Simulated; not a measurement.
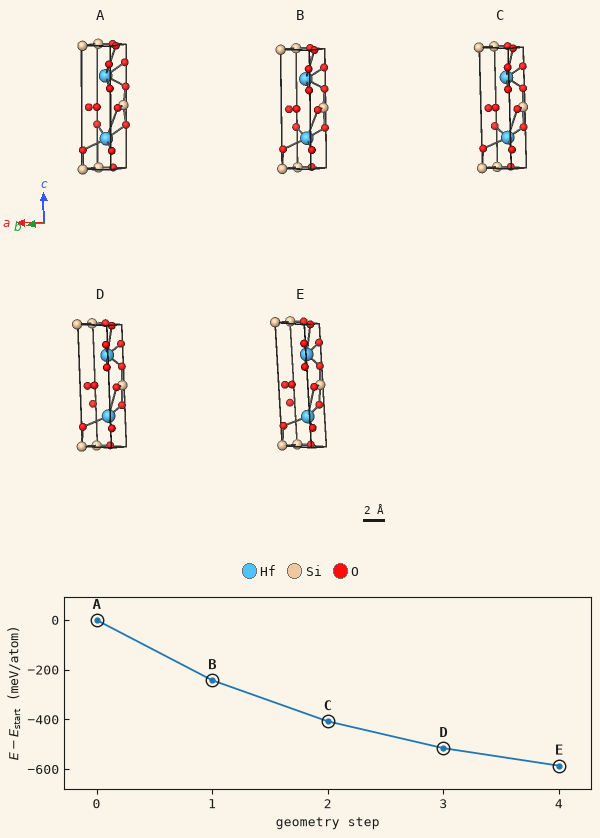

Frames of a relaxation of a crystal of HfSiO4 (a generated structure, set up in P1) (coarse preliminary run), marked on the history of the run. Style: ball-and-stick. Shown: the cell of the calculation, from a free direction.

The calculation used DFT PBE, scalar-relativistic, plane waves, PAW. Settings: plane-wave cutoff 420 eV; k-point mesh 6 × 6 × 2; occupations gaussian; smearing width 0.2 eV; no spin polarisation; cell and atoms relaxed; force threshold 0.025 eV/Å; at most 60 steps.

Describe the path.

Answer. The run was cut off at its time limit before the relaxation converged, so the last structure is only a point on the way. The atom that moves furthest relative to the cell is a Hf atom (0.68 Å along −a). By element the largest moves are Hf 0.68 Å, O 0.48 Å, Si 0.21 Å. The volume changes by +1.9 %, with a 3.238 → 3.326 Å (+2.7 %), b unchanged at 3.314 Å, c 12.230 → 12.201 Å (−0.2 %), α 91.5° → 87.8°, β 89.8° → 84.8°, γ 90.1° → 93.1°. Near-neighbour distances that change, for instance: Hf–O 2.793 → 3.672 Å, Hf–O 2.769 → 3.430 Å, Hf–O 2.845 → 3.479 Å, Hf–O 2.980 → 3.590 Å. Near contacts open: Hf–O (2.79 → 3.67 Å). Bond angles that change, for instance: O–Hf–O 114.8° → 148.5°, O–Hf–O 167.5° → 134.7°, O–Hf–O 117.2° → 148.5°. The space group stays P1 (No. 1). Over 4 geometry steps the energy falls by 586 meV per atom. Largest force component: 13 eV/Å at the start, 1.8 eV/Å at the end. The pressure goes from 0.03 to 5.11 GPa. From step 0 to 1: Hf and O atoms move most (0.19 Å), volume −3.4 %, energy −242 meV per atom. From step 1 to 2: a Hf atom moves most (0.20 Å), volume +1.3 %, energy −165 meV per atom. From step 2 to 3: a Hf atom moves most (0.20 Å), volume +2.5 %, energy −108 meV per atom. From step 3 to 4: an O atom moves most (0.20 Å), volume +1.6 %, energy −70.5 meV per atom.

```csv
step,"E − E(0), meV/atom","largest force component, eV/Å","pressure, GPa","volume, Å³/atom"
0,0.00,12.8434,0.03,10.932
1,-242.03,6.3328,3.64,10.558
2,-407.37,2.5574,5.66,10.692
3,-515.25,1.9282,6.98,10.959
4,-585.78,1.8477,5.11,11.137
```

Cost: a run of the PBE cell relaxation behind this (12 atoms in its input) was stopped at its time limit after 5.7 min of wall time on one thread of AMD EPYC 7R43 (Zen 3), with a peak memory of 0.58 GiB. Command: `dft run input.yaml --threads 1 --pin off --max-ram 2560MiB --backend cpu --events-out ev --progress --plain --runs-dir out`. The host was shared, and the program was a development build.
